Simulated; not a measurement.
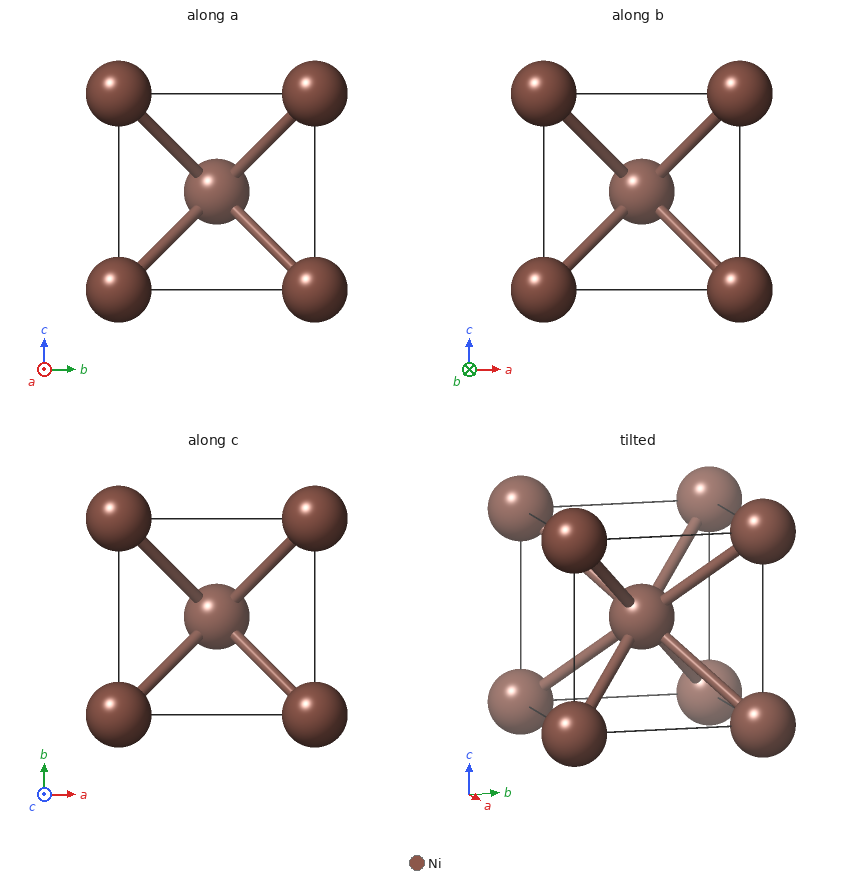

Ball-and-stick representation of a periodic structure, projected along the a axis, along the b axis, along the c axis and slightly off an axis. Atoms at the boundary of the conventional unit cell (the box) are drawn once for each face, edge or corner they touch.

Lattice parameters: a = 2.7486 Å, b = 2.7486 Å, c = 2.7486 Å, α = 90.000°, β = 90.000°, γ = 90.000°.

### Reconstruct the structure as a CIF in P1 with every atom of the cell.

```cif
data_structure
_symmetry_space_group_name_H-M 'P 1'
_symmetry_Int_Tables_number 1
_cell_length_a 2.7486
_cell_length_b 2.7486
_cell_length_c 2.7486
_cell_angle_alpha 90.000
_cell_angle_beta 90.000
_cell_angle_gamma 90.000
_cell_volume 20.76
loop_
_atom_site_label
_atom_site_type_symbol
_atom_site_fract_x
_atom_site_fract_y
_atom_site_fract_z
_atom_site_occupancy
Ni1 Ni 0.0000 0.0000 0.0000 1
Ni2 Ni 0.5000 0.5000 0.5000 1
```

It derives from a structure type filled with this element by a generator (whether the element takes this form wasn't checked). A relaxation with the program, DFT, PBEsol, plane waves (420 eV) with PAW, scalar-relativistic gave the geometry drawn.

The PBEsol relaxation behind this (2 atoms in its input) took 7.5 s of wall time on 2 threads of Arm Neoverse V1. The host was shared, and the program was a development build.
